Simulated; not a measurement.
```xyz
8
Lattice="9.0239 0.0000 0.0000 0.0000 9.1344 0.0000 0.0000 0.0000 4.0882" Properties=species:S:1:pos:R:3 pbc="T T T"
Au    0.0000    4.5672    0.0000
Au    4.5119    0.0000    0.0000
I     0.0000    2.7477    2.0441
I     4.5119    7.3149    2.0441
I     0.0000    6.3867    2.0441
I     4.5119    1.8195    2.0441
I     0.0000    0.0000    0.0000
I     4.5119    4.5672    0.0000
```

Space group Cmmm; a generated structure, not necessarily the stable one.

All numbers below come from DFT PBE, scalar-relativistic, plane waves, PAW.

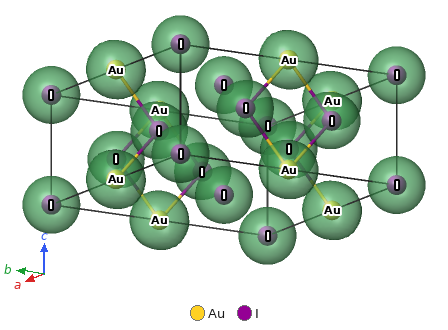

AuI₃. Isosurface of the valence electron density at 0.6 e/Å³ (green), seen at an oblique angle. Sticks mark near contacts.

In a PAW calculation such maps are meaningful between the atoms, not at the nuclei.

Question: Which contacts does the surface bridge?

Answer: At this value the density breaks into separate islands; it holds about 75 % of the electrons treated as valence (semicore included). It bridges none of the near contacts. It is pinched off along the shortest Au–I (2.74 Å) contacts. On the grid the lowest density along these lines, outside the cores, is 0.44 e/Å³ (Au–I, 2.74 Å).

Question: Metal or insulator at this level of theory?

Answer: It has no gap at the Fermi level at this level of theory.

The PBE cell relaxation behind this (4 atoms in its input) needed 99 s on 3 threads of Intel Xeon at 2.5 GHz (Skylake/Cascade Lake), with a peak memory of 0.76 GiB. Command: `dft run input.yaml --threads 3 --pin off --max-ram 7680MiB --backend cpu --events-out ev --progress --plain --runs-dir out`. The host was shared with other jobs. The program was a development build.
